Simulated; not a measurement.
# armchair BAs nanoribbon (N = 6, H edges): bands under strain, part 2 of 3

What gap, if any, does the armchair BAs nanoribbon (N = 6, H edges) have, and how does it change under strain?

DFT PBE, plane waves, PAW; relaxation of a wire's period (the session's first sound run).

So far. Step 2 (Relaxing the period): The cell's length comes to 5.881 Å with spin left out.

## (3) The perfect wire

This step: DFT PBE, plane waves, PAW; bands of a perfect wire.

At the relaxed period the bands are computed along the axis; those that cross an energy going forward count the channels that a perfect wire would open there.

The input, input.yaml:

```yaml
crystal:
  lattice:
    - [18.085, 0.0, 0.0]
    - [0.0, 7.0, 0.0]
    - [0.0, 0.0, 5.8811098827]
  atoms:
    - { symbol: B, position: [0.265728743, 0.5, 0.000280793] }
    - { symbol: B, position: [0.452835219, 0.5, 0.002898373] }
    - { symbol: B, position: [0.639644461, 0.5, 0.003812941] }
    - { symbol: As, position: [0.270513144, 0.5, 0.324767298] }
    - { symbol: As, position: [0.453396266, 0.5, 0.335645599] }
    - { symbol: As, position: [0.640612576, 0.5, 0.337802985] }
    - { symbol: H, position: [0.792250356, 0.5, 0.403435008] }
    - { symbol: H, position: [0.198930645, 0.5, 0.454452241] }
    - { symbol: B, position: [0.360355539, 0.5, 0.503812941] }
    - { symbol: B, position: [0.547164781, 0.5, 0.502898373] }
    - { symbol: B, position: [0.734271257, 0.5, 0.500280793] }
    - { symbol: As, position: [0.359387424, 0.5, 0.837802985] }
    - { symbol: As, position: [0.546603734, 0.5, 0.835645599] }
    - { symbol: As, position: [0.729486856, 0.5, 0.824767298] }
    - { symbol: H, position: [0.207749644, 0.5, 0.903435008] }
    - { symbol: H, position: [0.801069355, 0.5, 0.954452241] }
kpoints:
  mp_grid: { grid: [1, 1, 14] }
  band_path: { path: ["Γ", Z], npoints: 90 }
scf:
  occupations: { method: fermi_dirac, width: 0.05 }
hamiltonian:
  xc: pbe
output:
  dos: { e_range: [-5, 4] }
  write_potential: true
  write_density: true
  volumetric_format: npy
```

The run is started by

```console
$ dft run input.yaml --threads 4 --pin off --max-ram 16384MiB --backend cpu --events-out ev --progress --plain --runs-dir out
```

Numbers of over 12 decimals in the logs are rounded to 6 here.

What it wrote:

```text
[...]
Crystal: 16 atoms, lattice volume = 744.519 Å³
Basis set: ecut = 420 eV, 14561 PW (Γ)
Bands: 72, of which v1, the nominal top of the filled ones, is band 56 counted from 1 (55 counted from 0)
Symmetry: 4 space group operations
[...]
k-points: 8 of 14 (time reversal used)
[...]
SCF iter   1: F=—  HF=-30130.613868 eV  |F-HF|=—  |Δ(HF+E_count)|=         —  Δρ=1.64e-3  dr2=5.45e-2  ethr=1.77e-3  ⟨swp⟩=6.4  Hψ=2346  notcnv=0  defer=20
[...]
SCF iter   8: F=-30130.636083 eV  HF=-30130.636083 eV  |F-HF|=2.09e-8  |Δ(HF+E_count)|=   1.63e-6  Δρ=2.13e-6  dr2=4.53e-8  ethr=8.93e-11  ⟨swp⟩=12.6  Hψ=2477  notcnv=0
SCF 1 converged in 8 iterations: F = -30130.636083 eV  dr2 = 4.53e-8
[...]
NSCF: frozen V_eff on 91 k-points
WARN: The output density's exchange-correlation potential varies sharply where the density is thin. Do not read a vacuum level from v_tot or v_xc, or from such a field of the output density. On a cell that repeats whose density bears no net charge and no dipole along the vacuum's axis use v_es (v_loc + v_h of the components); under efield.dipole_correction with no amplitude use v_es + v_field, which holds any externa [...]
SCF converged after 8 iterations
Free energy (F): -30130.636083 eV
[...]
Internal energy: -30130.636078 eV  (E = F + TS)
E sigma→0 (E₀):  -30130.636081 eV
Entropy (-TS):   -0.000005 eV (-0.000 meV/atom)
Fermi energy:    -0.717279 eV
[...]
--- Band table (eV; the first three rows and the last of 8) ---
  k-point 0: bands = [... 52 lower, -2.9803, -1.8924, -1.7100, -1.2433, -0.1918, 0.2507, 0.4164, 1.9132, ... 12 higher]
  k-point 1: bands = [... 52 lower, -2.9664, -1.9926, -1.7265, -1.3734, -0.0576, 0.3558, 0.4352, 1.9187, ... 12 higher]
  k-point 2: bands = [... 52 lower, -2.9253, -2.2438, -1.7713, -1.6539, 0.2352, 0.3964, 0.7160, 1.8460, ... 12 higher]
  k-point 7: bands = [... 52 lower, -3.1749, -3.1749, -2.3523, -2.3523, 0.7951, 0.7951, 1.6940, 1.6940, ... 12 higher]
```

It took 39 s on 4 threads of Intel Xeon Platinum 8559C (Emerald Rapids), shared host; peak memory 3 GiB.

The column dr2 measures how far the density is from self-consistency, as an energy; F and HF (Harris–Foulkes) agree once it is small.

Numbers from this step:

```
band gap : 1.051 eV
```

Electronic bands along the path, in eV, zero at the Fermi level; v1 is the highest filled band, c1 the lowest empty one:

```csv
point,v4,v3,v2,v1,c1,c2,c3,c4
Γ,-2.26,-1.18,-0.99,-0.53,0.53,0.97,1.13,2.63
Z,-2.46,-2.46,-1.64,-1.64,1.51,1.51,2.41,2.41
```

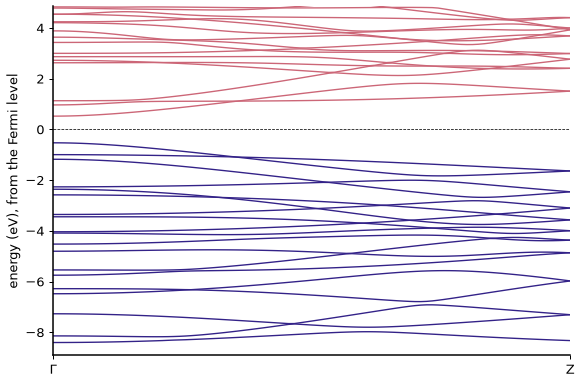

Electronic bands along the path; lines of filled and empty bands in two colours.

The gap is 1.05 eV, with spin left out.

On this path the gap is direct, 1.05 eV, with the valence top at Γ and the conduction bottom at Γ.

## (4) At a strained period, period over the relaxed period 0.96, k-mesh 1×1×11

This step: DFT PBE, plane waves, PAW; relaxation at a fixed period.

The period is set to 0.96 times the relaxed one and the atoms relax within it: strain changes bond lengths and angles, which shifts the bands against each other. Against the first PBE run of this kind, the mesh along the wire has 11 points against 14.

The cell differs from the one that the last finished run ended in (c 5.881 → 5.646 Å).

Edit input.yaml of step 3 so:

```diff
@@ -4,3 +4,3 @@
     - [0.0, 7.0, 0.0]
-    - [0.0, 0.0, 5.8811098827]
+    - [0.0, 0.0, 5.6458654874]
   atoms:
@@ -23,3 +23,3 @@
 kpoints:
-  mp_grid: { grid: [1, 1, 14] }
+  mp_grid: { grid: [1, 1, 11] }
   band_path: { path: ["Γ", Z], npoints: 90 }
@@ -29,6 +29,6 @@
   xc: pbe
+relax:
+  max_steps: 40
+  f_tol: 0.02
 output:
-  dos: { e_range: [-5, 4] }
-  write_potential: true
-  write_density: true
-  volumetric_format: npy
+  stress: true
```

What it wrote:

```text
Warning: output.stress: scf.convergence.dr2_threshold = 1e-7 eV (the SCF's general default) is looser than the 1.6e-9 eV advised for a printed stress (1e-10 eV for each atom of the cell: 16). What an SCF threshold leaves in a stress goes as its square root, and in the free energy as the threshold itself, and one threshold admits the most on a small cell: [figures from the program's tests cut] Every solve of this run  [...]
[...]
Crystal: 16 atoms, lattice volume = 714.738 Å³
Basis set: ecut = 420 eV, 14029 PW (Γ), exchange–correlation on 250×96×80 points (8 copies of the dense FFT grid, shifted against one another)
Bands: 72, of which v1, the nominal top of the filled ones, is band 56 counted from 1 (55 counted from 0)
Symmetry: 4 space group operations
[...]
k-points: 6 of 11 (time reversal used)
[...]
SCF iter   1: F=—  HF=-30130.162486 eV  |F-HF|=—  |Δ(HF+E_count)|=         —  Δρ=1.68e-3  dr2=8.27e-2  ethr=1.77e-3  ⟨swp⟩=6.5  Hψ=1755  notcnv=0  defer=11
[...]
SCF iter   6: F=-30130.179819 eV  HF=-30130.179818 eV  |F-HF|=8.17e-7  |Δ(HF+E_count)|=   4.80e-5  Δρ=2.01e-5  dr2=4.59e-6  ethr=8.93e-9  ⟨swp⟩=5.0  Hψ=1520  notcnv=0
SCF 1 converged in 6 iterations: F = -30130.179819 eV  dr2 = 4.59e-6
[...]
relax step   1: F+E_penalty+E_count = -30130.17981912 eV  Δ(F+E_penalty+E_count) = +0.000e0 eV  max|allowed force component| = 9.825e-1 eV/Å  Δτ_max = 0.0000 Å  (6 SCF iters, dr2 threshold 1.00e-5 eV, accepted)
[...]
SCF iter   6: F=-30130.327448 eV  HF=-30130.327449 eV  |F-HF|=4.95e-7  |Δ(HF+E_count)|=   3.85e-6  Δρ=2.22e-5  dr2=4.68e-6  ethr=3.88e-8  ⟨swp⟩=4.0  Hψ=1278  notcnv=0
SCF 2 converged in 6 iterations: F = -30130.327448 eV  dr2 = 4.68e-6
[...]
relax step   2: F+E_penalty+E_count = -30130.32744807 eV  Δ(F+E_penalty+E_count) = -1.476e-1 eV  max|allowed force component| = 3.919e-1 eV/Å  Δτ_max = 0.0780 Å  (6 SCF iters, dr2 threshold 6.03e-5 eV, accepted)
SCF iter   1: F=—  HF=-30130.361790 eV  |F-HF|=—  |Δ(HF+E_count)|=         —  Δρ=2.43e-3  dr2=3.66e-2  ethr=3.46e-4  ⟨swp⟩=3.3  Hψ=776  notcnv=0  defer=51
[...]
SCF iter   6: F=-30130.353620 eV  HF=-30130.353620 eV  |F-HF|=1.85e-7  |Δ(HF+E_count)|=   3.06e-6  Δρ=1.24e-5  dr2=1.61e-6  ethr=8.57e-9  ⟨swp⟩=5.0  Hψ=1310  notcnv=0
SCF 3 converged in 6 iterations: F = -30130.353620 eV  dr2 = 1.61e-6
relax step   3: F+E_penalty+E_count = -30130.35361982 eV  Δ(F+E_penalty+E_count) = -2.617e-2 eV  max|allowed force component| = 3.584e-2 eV/Å  Δτ_max = 0.0486 Å  (6 SCF iters, dr2 threshold 9.60e-6 eV, accepted)
SCF iter   1: F=—  HF=-30130.353982 eV  |F-HF|=—  |Δ(HF+E_count)|=         —  Δρ=1.72e-4  dr2=1.48e-4  ethr=1.65e-6  ⟨swp⟩=2.0  Hψ=750  notcnv=0  defer=48
[...]
SCF iter   5: F=-30130.353828 eV  HF=-30130.353828 eV  |F-HF|=1.72e-8  |Δ(HF+E_count)|=   9.79e-9  Δρ=2.43e-6  dr2=4.77e-8  ethr=8.93e-11  ⟨swp⟩=5.2  Hψ=1350  notcnv=0
SCF 4 converged in 5 iterations: F = -30130.353828 eV  dr2 = 4.77e-8
[...]
relax step   4: F+E_penalty+E_count = -30130.35382753 eV  Δ(F+E_penalty+E_count) = -2.077e-4 eV  max|allowed force component| = 8.700e-3 eV/Å  Δτ_max = 0.0032 Å  (5 SCF iters, accepted)
[...]
the band table was solved once a step of the walk had ended and its energy, with any forces and stress, was formed, with the checks that follow a solve (2420 applications of the Hamiltonian). They found nothing against the state; the energy, forces and stress were not computed again (output.eigenvalues in the input reference)
[...]
SCF converged after 5 iterations
Free energy (F): -30130.353828 eV
[...]
Internal energy: -30130.353811 eV  (E = F + TS)
E sigma→0 (E₀):  -30130.353819 eV
Entropy (-TS):   -0.000017 eV (-0.001 meV/atom)
Fermi energy:    -0.490723 eV
[...]
--- Forces (eV/Å), atoms counted from 1 ---
  atom   1  B     -0.00696638     0.00000000    -0.00869848
  atom   2  B     -0.00258331     0.00000000     0.00146186
  atom   3  B     -0.00101462     0.00000000     0.00114609
  atom   4  As    -0.00024436     0.00000000    -0.00006160
  atom   5  As    -0.00038159     0.00000000     0.00113394
  atom   6  As    -0.00016965     0.00000000     0.00228236
  atom   7  H     -0.00703248     0.00000000     0.00394083
  atom   8  H      0.00403124     0.00000000    -0.00119167
  atom   9  B      0.00101462     0.00000000     0.00114609
  atom  10  B      0.00258331     0.00000000     0.00146186
  atom  11  B      0.00696638     0.00000000    -0.00869848
  atom  12  As     0.00016965     0.00000000     0.00228236
  atom  13  As     0.00038159     0.00000000     0.00113394
  atom  14  As     0.00024436     0.00000000    -0.00006160
  atom  15  H      0.00703248     0.00000000     0.00394083
  atom  16  H     -0.00403124     0.00000000    -0.00119167
  max |Σ_I F_I| component: 2.67e-5 eV/Å
--- Stress (GPa, compression-positive) ---
       -0.013251       0.000000       0.000000
        0.000000       0.360938       0.000000
        0.000000       0.000000       3.111826
  P = ⅓ Tr σ = 1.1532 GPa (11.532 kbar)
--- Band table (eV; the first three rows and the last of 6) ---
  k-point 0: bands = [... 52 lower, -2.6717, -1.6713, -1.5348, -0.9589, -0.0225, 0.5130, 0.6830, 1.7367, ... 12 higher]
  k-point 1: bands = [... 52 lower, -2.7505, -1.7487, -1.6619, -1.1849, 0.1995, 0.6320, 0.7647, 1.7590, ... 12 higher]
  k-point 2: bands = [... 52 lower, -2.8538, -2.1488, -1.7308, -1.6074, 0.6028, 0.6123, 1.2670, 1.8184, ... 12 higher]
  k-point 5: bands = [... 52 lower, -3.2138, -2.8891, -2.3633, -2.1712, 0.7974, 1.0173, 1.9916, 2.0898, ... 12 higher]
--- Relaxed structure (4 steps of the walk, 4 accepted, 0 SCFs on fresh bases) ---
  F+E_penalty+E_count = -30130.35382753 eV   max|allowed force component| = 8.700e-3 eV/Å
  atoms:
    - { symbol: B, position: [0.261659, 0.5, -0.00542535] }
    - { symbol: B, position: [0.452188, 0.5, 8.490253263321524e-5] }
    - { symbol: B, position: [0.641461, 0.5, 0.000410804] }
    - { symbol: As, position: [0.266459, 0.5, 0.328843] }
    - { symbol: As, position: [0.452855, 0.5, 0.338429] }
    - { symbol: As, position: [0.642477, 0.5, 0.340939] }
    - { symbol: H, position: [0.794603, 0.5, 0.384622] }
    - { symbol: H, position: [0.197218, 0.5, 0.475192] }
    - { symbol: B, position: [0.358539, 0.5, 0.500411] }
    - { symbol: B, position: [0.547812, 0.5, 0.500085] }
    - { symbol: B, position: [0.738341, 0.5, 0.494575] }
    - { symbol: As, position: [0.357523, 0.5, 0.840939] }
    - { symbol: As, position: [0.547145, 0.5, 0.838429] }
    - { symbol: As, position: [0.733541, 0.5, 0.828843] }
    - { symbol: H, position: [0.205397, 0.5, 0.884622] }
    - { symbol: H, position: [0.802782, 0.5, 0.975192] }
```

Wall time 43 s (4 threads); peak memory 3 GiB; 2.8 min of CPU time.

Relaxation path:

```csv
step,energy less that of the first step (eV),largest force component (eV/Å)
1,0.0000,0.9825
2,-0.1476,0.3919
3,-0.1738,0.0358
4,-0.1740,0.0087
```

The run keeps the 4 symmetry operations that it works with, so distortions that break them were not tested.

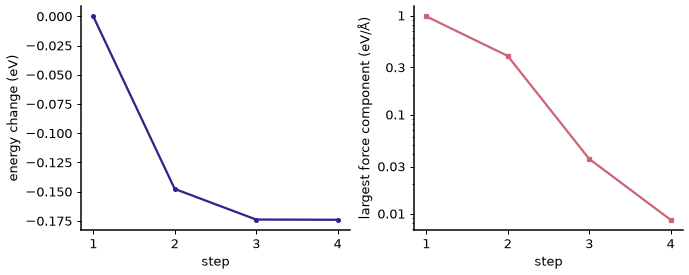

Energy and largest force along the relaxation.

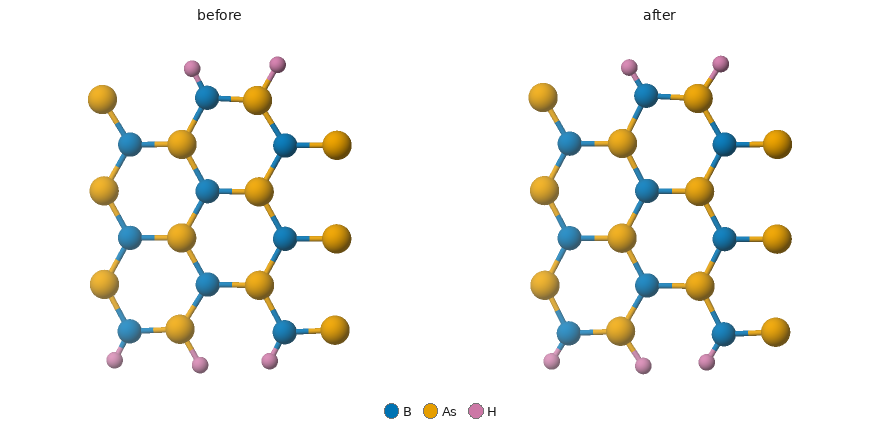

The structure before and after the relaxation, drawn at the same scale.

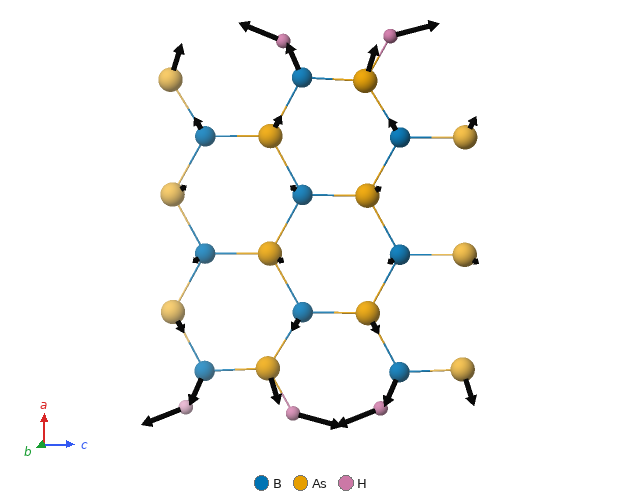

Displacements in the relaxation, exaggerated; the longest in the cell stands for 0.12 Å. Some periodic images of atoms are drawn too.

The atoms that moved most (Å):

```csv
atom,dx,dy,dz,length
H16,0.031,0.000,0.117,0.121
H8,-0.031,0.000,0.117,0.121
H15,-0.043,0.000,-0.106,0.114
H7,0.043,0.000,-0.106,0.114
B11,0.074,0.000,-0.032,0.080
B1,-0.074,0.000,-0.032,0.080
As14,0.073,0.000,0.023,0.077
As4,-0.073,0.000,0.023,0.077
```

Final coordinates:

```cif
data_structure
_symmetry_space_group_name_H-M 'P 1'
_symmetry_Int_Tables_number 1
_cell_length_a 18.0850
_cell_length_b 7.0000
_cell_length_c 5.6459
_cell_angle_alpha 90.000
_cell_angle_beta 90.000
_cell_angle_gamma 90.000
_cell_volume 714.74
loop_
_atom_site_label
_atom_site_type_symbol
_atom_site_fract_x
_atom_site_fract_y
_atom_site_fract_z
_atom_site_occupancy
B1 B 0.26166 0.50000 0.99457 1
B2 B 0.45219 0.50000 0.00008 1
B3 B 0.64146 0.50000 0.00041 1
As4 As 0.26646 0.50000 0.32884 1
As5 As 0.45285 0.50000 0.33843 1
As6 As 0.64248 0.50000 0.34094 1
H7 H 0.79460 0.50000 0.38462 1
H8 H 0.19722 0.50000 0.47519 1
B9 B 0.35854 0.50000 0.50041 1
B10 B 0.54781 0.50000 0.50008 1
B11 B 0.73834 0.50000 0.49457 1
As12 As 0.35752 0.50000 0.84094 1
As13 As 0.54715 0.50000 0.83843 1
As14 As 0.73354 0.50000 0.82884 1
H15 H 0.20540 0.50000 0.88462 1
H16 H 0.80278 0.50000 0.97519 1
```

This step gave:

```
band gap : 0.9364 eV
```

Electronic bands along the path, in eV, zero at the Fermi level; v1 is the highest filled band, c1 the lowest empty one:

```csv
point,v4,v3,v2,v1,c1,c2,c3,c4
Γ,-2.18,-1.18,-1.04,-0.47,0.47,1.00,1.17,2.23
Z,-2.57,-2.57,-1.78,-1.78,1.39,1.39,2.60,2.60
```

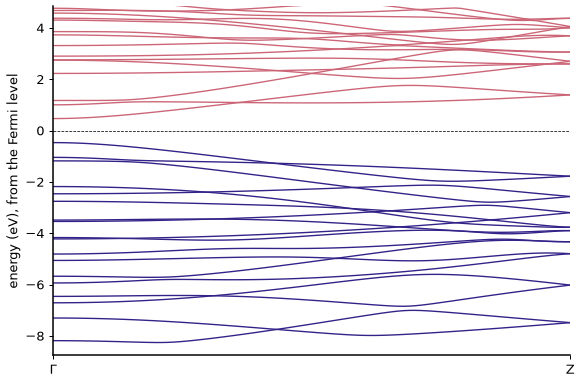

Electronic bands along the path; lines of filled and empty bands in two colours.

The gap is 0.936 eV, against 1.05 eV under PBE at the relaxed period.

## (5) Strain along the wire, period over the relaxed period 0.98, k-mesh 1×1×11

The period is set to 0.98 times the relaxed one and the atoms relax within it: strain changes bond lengths and angles, which shifts the bands against each other. Against the first PBE run of this kind, the mesh along the wire has 11 points against 14.

The cell differs from the one that the last finished run ended in (c 5.646 → 5.763 Å).

Edit input.yaml of step 4 so:

```diff
@@ -4,3 +4,3 @@
     - [0.0, 7.0, 0.0]
-    - [0.0, 0.0, 5.6458654874]
+    - [0.0, 0.0, 5.7634876851]
   atoms:
```

What it wrote:

```text
[...]
Crystal: 16 atoms, lattice volume = 729.629 Å³
Basis set: ecut = 420 eV, 14313 PW (Γ), exchange–correlation on 250×96×80 points (8 copies of the dense FFT grid, shifted against one another)
Bands: 72, of which v1, the nominal top of the filled ones, is band 56 counted from 1 (55 counted from 0)
Symmetry: 4 space group operations
[...]
- { symbol: H, position: [0.198202, 0.5, 0.464850] }
    - { symbol: B, position: [0.359534, 0.5, 0.502382] }
    - { symbol: B, position: [0.547471, 0.5, 0.501754] }
    - { symbol: B, position: [0.736248, 0.5, 0.497329] }
    - { symbol: As, position: [0.358535, 0.5, 0.839299] }
    - { symbol: As, position: [0.546837, 0.5, 0.837004] }
    - { symbol: As, position: [0.731396, 0.5, 0.826659] }
    - { symbol: H, position: [0.206618, 0.5, 0.893819] }
    - { symbol: H, position: [0.801798, 0.5, 0.964850] }
[key lines of the parts left out:]
SCF converged after 2 iterations
Free energy (F): -30130.567302 eV
Fermi energy:    -0.607606 eV
P = ⅓ Tr σ = 0.6217 GPa (6.217 kbar)
```

It took 43 s on 4 threads; peak memory 3 GiB; 2.8 min of CPU time.

The steps of the relaxation:

```csv
step,energy less that of the first step (eV),largest force component (eV/Å)
1,0.0000,0.4296
2,-0.0343,0.1678
3,-0.0398,0.0185
4,-0.0398,0.0185
```

Forces are held to the 4 operations that the run works with; a distortion that breaks them can't arise in this run.

The atoms that moved most (Å):

```csv
atom,dx,dy,dz,length
H16,0.013,0.000,0.060,0.061
H8,-0.013,0.000,0.060,0.061
H15,-0.020,0.000,-0.055,0.059
H7,0.020,0.000,-0.055,0.059
B11,0.036,0.000,-0.017,0.040
B1,-0.036,0.000,-0.017,0.040
As4,-0.035,0.000,0.011,0.036
As14,0.035,0.000,0.011,0.036
```

Final coordinates:

```xyz
16
Lattice="18.0850 0.0000 0.0000 0.0000 7.0000 0.0000 0.0000 0.0000 5.7635" Properties=species:S:1:pos:R:3
B     4.7700    3.5000   -0.0154
B     8.1840    3.5000    0.0101
B    11.5828    3.5000    0.0137
As    4.8577    3.5000    1.8827
As    8.1955    3.5000    1.9423
As   11.6009    3.5000    1.9555
H    14.3483    3.5000    2.2698
H     3.5845    3.5000    2.6792
B     6.5022    3.5000    2.8955
B     9.9010    3.5000    2.8919
B    13.3150    3.5000    2.8663
As    6.4841    3.5000    4.8373
As    9.8895    3.5000    4.8241
As   13.2273    3.5000    4.7644
H     3.7367    3.5000    5.1515
H    14.5005    3.5000    5.5609
```

The gap is 0.994 eV, against 1.05 eV under PBE at the relaxed period.

(Part 2 of 3 ends here.)

[Logs are printed without paths, hosts, clocks, repeated set-up lines and the standing remarks that a program may print on its own settings, such as how far it seeks lower states.]

[Hosts, paths, dates, database ids (printed as entryN), source tags and the programs' standing remarks are cut or masked in the printed files.]
